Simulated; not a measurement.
# NiSi2/ZnS/CoSi2: conductance against the thickness of the layer, part 2 of 5

How fast does the current through NiSi2/ZnS/CoSi2 fall with each added layer? The lower electrode is NiSi2 fluorite(111), the upper one CoSi2 fluorite(111) turned by 180 degrees (type B); the barrier is ZnS wurtzite(0001) (whole bilayers). In the first transport cell, after relaxation, the nearest pair of electrode and barrier is Si–S at 2.33 Å, along the normal, at the lower face and Si–Zn at 2.48 Å, along the normal, at the upper one. All share a net of side 3.84 Å, which strains the lower electrode by +0.0 %, the upper one by +1.3 % and the barrier by -0.3 %, against typed lattice constants near PBE's. The first steps treat the bulk electrodes alone.

PBE DFT, plane waves, PAW files (the session's first sound run).

So far: The structure; The strained electrode.

### Step 3. The strained electrode

System of this step: CoSi2. Symmetry: R-3m, No. 166, trigonal system. Conventional cell: a = 3.840 Å, b = 3.840 Å, c = 9.198 Å, α = 90.00°, β = 90.00°, γ = 120.00°. Nearest to Si lie 4 Co at 2.30 to 2.35 Å. Nearest to Co lie 8 Si at 2.30 to 2.35 Å. Farther neighbours are not listed.

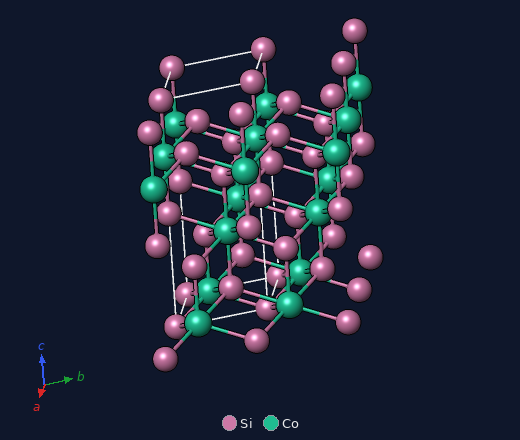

The cell of this step (silicon pink, cobalt teal). Bonds to atoms that aren't drawn are left out. 2×2×1 cells are drawn. Some periodic images of atoms are drawn too.

The electrode is held to the junction's net and relaxed along the normal; its spacing is used for the ideal lead layers.

The input, input.yaml:

```yaml
crystal:
  lattice:
    - [3.84, 0.0, 0.0]
    - [-1.92, 3.3255375505, 0.0]
    - [0.0, 0.0, 9.19821853]
  atoms:
    - { symbol: Si, position: [0.0, 0.0, 0.0] }
    - { symbol: Co, position: [0.6666666667, 0.3333333333, 0.0833333333] }
    - { symbol: Si, position: [0.3333333333, 0.6666666667, 0.1666666667] }
    - { symbol: Si, position: [0.6666666667, 0.3333333333, 0.3333333333] }
    - { symbol: Co, position: [0.3333333333, 0.6666666667, 0.4166666667] }
    - { symbol: Si, position: [0.0, 0.0, 0.5] }
    - { symbol: Si, position: [0.3333333333, 0.6666666667, 0.6666666667] }
    - { symbol: Co, position: [0.0, 0.0, 0.75] }
    - { symbol: Si, position: [0.6666666667, 0.3333333333, 0.8333333333] }
kpoints:
  mp_grid: { grid: [12, 12, 3] }
scf:
  occupations: { method: fermi_dirac, width: 0.1 }
  max_iter: 150
hamiltonian:
  xc: pbe
relax:
  f_tol: 0.01
  max_steps: 40
  cell: { fix: [a, b, angles] }
```

Command:

```console
$ dft run input.yaml --threads 8 --pin off --max-ram 24576MiB --backend cpu --events-out ev --progress --plain --runs-dir out
```

Numbers of over 12 decimals in the logs are rounded to 6 here.

Output:

```text
[...]
Crystal: 9 atoms, lattice volume = 117.462 Å³
Basis set: ecut = 420 eV, 2275 PW (Γ), exchange–correlation on 54×54×128 points (8 copies of the dense FFT grid, shifted against one another)
Bands: 47, of which v1, the nominal top of the filled ones, is band 38 counted from 1 (37 counted from 0)
Symmetry: 36 space group operations
[...]
k-points: 50 of 432
[...]
SCF iter   1: F=—  HF=-19197.546925 eV  |F-HF|=—  |Δ(HF+E_count)|=         —  Δρ=4.37e-3  dr2=2.39e-2  ethr=1.77e-3  ⟨swp⟩=7.4  Hψ=9981  notcnv=0  defer=8
[...]
SCF iter   9: F=-19197.546688 eV  HF=-19197.546688 eV  |F-HF|=2.47e-8  |Δ(HF+E_count)|=   7.06e-9  Δρ=5.96e-6  dr2=2.86e-8  ethr=1.33e-10  ⟨swp⟩=3.8  Hψ=6736  notcnv=0
SCF 1 converged in 9 iterations: F = -19197.546688 eV  dr2 = 2.86e-8
[...]
relax step   1: F+E_penalty+E_count = -19197.54668815 eV  Δ(F+E_penalty+E_count) = +0.000e0 eV  max|allowed force component| = 2.278e-1 eV/Å  Δτ_max = 0.0000 Å  P = -2.777 GPa  Ω = 117.462 Å³  fix = [a, b, alpha, beta, gamma]  reactions: a -4.967, b -4.967 GPa  (9 SCF iters, dr2 threshold 1.00e-7 eV, accepted)
Crystal: 9 atoms, lattice volume = 117.470 Å³
[...]
SCF iter   6: F=-19197.554999 eV  HF=-19197.554999 eV  |F-HF|=8.73e-11  |Δ(HF+E_count)|=   1.03e-9  Δρ=9.24e-7  dr2=7.07e-10  ethr=1.05e-11  ⟨swp⟩=1.2  Hψ=6185  notcnv=0
SCF 2 converged in 6 iterations: F = -19197.554999 eV  dr2 = 7.07e-10
relax step   2: F+E_penalty+E_count = -19197.55499907 eV  Δ(F+E_penalty+E_count) = -8.311e-3 eV  max|allowed force component| = 1.411e-1 eV/Å  Δτ_max = 0.0075 Å  P = -2.832 GPa  Ω = 117.470 Å³  energy of the carried Pulay correction = -3.355e-6 eV  fix = [a, b, alpha, beta, gamma]  reactions: a -4.714, b -4.714 GPa  (6 SCF iters, dr2 threshold 9.00e-7 eV, accepted)
Crystal: 9 atoms, lattice volume = 117.343 Å³
[...]
SCF iter   6: F=-19197.560207 eV  HF=-19197.560207 eV  |F-HF|=4.62e-9  |Δ(HF+E_count)|=   1.17e-8  Δρ=2.42e-6  dr2=1.06e-8  ethr=7.93e-11  ⟨swp⟩=2.0  Hψ=7064  notcnv=0
SCF 3 converged in 6 iterations: F = -19197.560207 eV  dr2 = 1.06e-8
relax step   3: F+E_penalty+E_count = -19197.56020690 eV  Δ(F+E_penalty+E_count) = -5.208e-3 eV  max|allowed force component| = 6.069e-4 eV/Å  Δτ_max = 0.0134 Å  P = -2.685 GPa  Ω = 117.343 Å³  energy of the carried Pulay correction = +5.120e-5 eV  fix = [a, b, alpha, beta, gamma]  reactions: a -4.162, b -4.162 GPa  (6 SCF iters, dr2 threshold 9.00e-7 eV, accepted)
[...]
relax step   4: F+E_penalty+E_count = -19197.56021800 eV  Δ(F+E_penalty+E_count) = -1.110e-5 eV  max|allowed force component| = 8.106e-4 eV/Å  Δτ_max = 0.0010 Å  P = -2.886 GPa  Ω = 117.483 Å³  energy of the carried Pulay correction = -9.109e-6 eV  fix = [a, b, alpha, beta, gamma]  reactions: a -4.272, b -4.272 GPa  (6 SCF iters, dr2 threshold 1.80e-7 eV, accepted)
[...]
relax step   5: F+E_penalty+E_count = -19197.56024996 eV  Δ(F+E_penalty+E_count) = -3.196e-5 eV  max|allowed force component| = 3.137e-4 eV/Å  Δτ_max = 0.0003 Å  P = -2.826 GPa  Ω = 117.441 Å³  energy of the carried Pulay correction = +9.105e-6 eV  fix = [a, b, alpha, beta, gamma]  reactions: a -4.240, b -4.240 GPa  (6 SCF iters, dr2 threshold 3.27e-8 eV, accepted)
[...]
SCF iter   8: F=-19197.560234 eV  HF=-19197.560234 eV  |F-HF|=3.64e-12  |Δ(HF+E_count)|=  3.64e-12  Δρ=6.02e-9  dr2=2.47e-14  ethr=1.00e-12  ⟨swp⟩=1.1  Hψ=4909  notcnv=0
SCF 6 converged in 8 iterations: F = -19197.560234 eV  dr2 = 2.47e-14
relax step   6: F+E_penalty+E_count = -19197.56023418 eV  Δ(F+E_penalty+E_count) = +1.578e-5 eV  max|allowed force component| = 3.140e-4 eV/Å  Δτ_max = 0.0000 Å  P = -2.826 GPa  Ω = 117.441 Å³  fix = [a, b, alpha, beta, gamma]  reactions: a -4.241, b -4.241 GPa  stress off target by 3.86e-3 GPa on what of the cell is left free  SCF on the basis re-selected at this cell (its energy is not comparable with the rows above)  (8 SCF iters)
basis re-selected at this cell: Δ(F+E_penalty+E_count) = +1.578e-5 eV, ΔP = -0.000 GPa vs the last step (what re-selecting the basis moved, of the pressure what is left beyond the Pulay correction that the steps carried, after the strain that the cell walked since its last selection, with what the two solves' SCF thresholds leave and, on support functions, any second-order correction that the steps lacked; it is no m [...]
SCF converged after 8 iterations
Free energy (F): -19197.560234 eV
[...]
Internal energy: -19197.460645 eV  (E = F + TS)
E sigma→0 (E₀):  -19197.510439 eV
Entropy (-TS):   -0.099590 eV (-11.066 meV/atom)
Fermi energy:    12.571349 eV
[...]
--- Forces (eV/Å), atoms counted from 1 ---
  atom   1  Si     0.00000000     0.00000000    -0.00031403
  atom   2  Co     0.00000000    -0.00000000     0.00000000
  atom   3  Si     0.00000000    -0.00000000     0.00031403
  atom   4  Si    -0.00000000     0.00000000    -0.00031403
  atom   5  Co    -0.00000000    -0.00000000     0.00000000
  atom   6  Si    -0.00000000    -0.00000000     0.00031403
  atom   7  Si     0.00000000     0.00000000    -0.00031403
  atom   8  Co     0.00000000    -0.00000000     0.00000000
  atom   9  Si     0.00000000    -0.00000000     0.00031403
  max |Σ_I F_I| component: 3.70e-17 eV/Å
--- Stress (GPa, compression-positive) ---
       -4.240594      -0.000000      -0.000000
       -0.000000      -4.240594       0.000000
       -0.000000      -0.000000       0.003859
  P = ⅓ Tr σ = -2.8258 GPa (-28.258 kbar)
--- Relaxed structure (5 steps of the walk, 5 accepted, 1 SCFs on fresh bases) ---
[...]
cell:  # Å, volume = 117.4406 Å³
    - [3.840000, 0, 0]
    - [-1.920000, 3.325538, 0]
    - [0, 0, 9.196558]
  atoms:
    - { symbol: Si, position: [6.709822928075622e-19, 0, 0.00218504] }
    - { symbol: Co, position: [0.666667, 0.333333, 0.083333] }
    - { symbol: Si, position: [0.333333, 0.666667, 0.164482] }
    - { symbol: Si, position: [0.666667, 0.333333, 0.335518] }
    - { symbol: Co, position: [0.333333, 0.666667, 0.416667] }
    - { symbol: Si, position: [-6.709822928075622e-19, 0, 0.497815] }
    - { symbol: Si, position: [0.333333, 0.666667, 0.668852] }
    - { symbol: Co, position: [0, 0, 0.750000] }
    - { symbol: Si, position: [0.666667, 0.333333, 0.831148] }
```

Run time: 10 s. Hardware: 8 threads of Intel Xeon 6975P-C (Granite Rapids), shared host; peak memory 0.79 GiB.

This run has no spin polarisation, although Co can carry a moment.

The steps of the relaxation:

```csv
step,energy less that of the first step (eV),largest force component (eV/Å),pressure (GPa),volume (Å³)
1,0.0000,0.2278,-2.78,117.46
2,-0.0083,0.1411,-2.83,117.47
3,-0.0135,0.0006,-2.69,117.34
4,-0.0135,0.0008,-2.89,117.48
5,-0.0136,0.0003,-2.83,117.44
6*,-0.0135,0.0003,-2.83,117.44
```

Relaxation steps marked * repeat the geometry before them on a plane-wave basis chosen anew for their cell, so energy and pressure can jump there.

The run keeps the 36 symmetry operations that it works with, so distortions that break them were not tested.

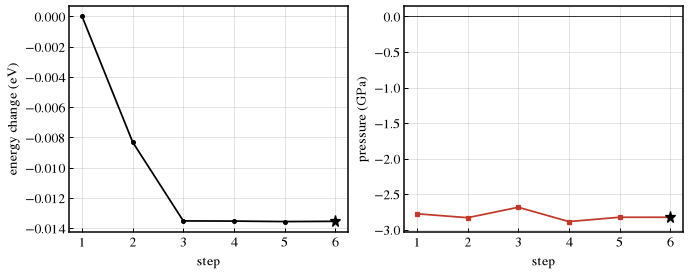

Energy and pressure along the relaxation. Stars mark steps on a basis chosen anew.

```csv
"conventional cell, symmetrised",before,after,change
a (Å),3.840,3.840,-0.0 %
b (Å),3.840,3.840,-0.0 %
c (Å),9.198,9.197,-0.0 %
volume (Å³/atom),13.05,13.05,-0.0 %
```

The atoms that moved most (Å, as changes of fractional coordinates times the final cell):

```csv
atom,dx,dy,dz,length
Si4,0.000,0.000,0.020,0.020
Si1,0.000,0.000,0.020,0.020
Si3,0.000,0.000,-0.020,0.020
Si7,0.000,0.000,0.020,0.020
Si6,0.000,0.000,-0.020,0.020
Si9,0.000,0.000,-0.020,0.020
```

This step gave:

```yaml
free_energy: -19197.5602 eV
fermi_energy: 12.57 eV
pressure: -2.826 GPa
```

The relaxation ends with a largest force component of 3.1e-4 eV/Å.

[end of part 2 of 5]

[Logs are printed without paths, hosts, clocks, repeated set-up lines and the standing remarks that a program may print on its own settings, such as how far it seeks lower states.]

[Hosts, paths, dates, database ids (printed as entryN), source tags and the programs' standing remarks are cut or masked in the printed files.]
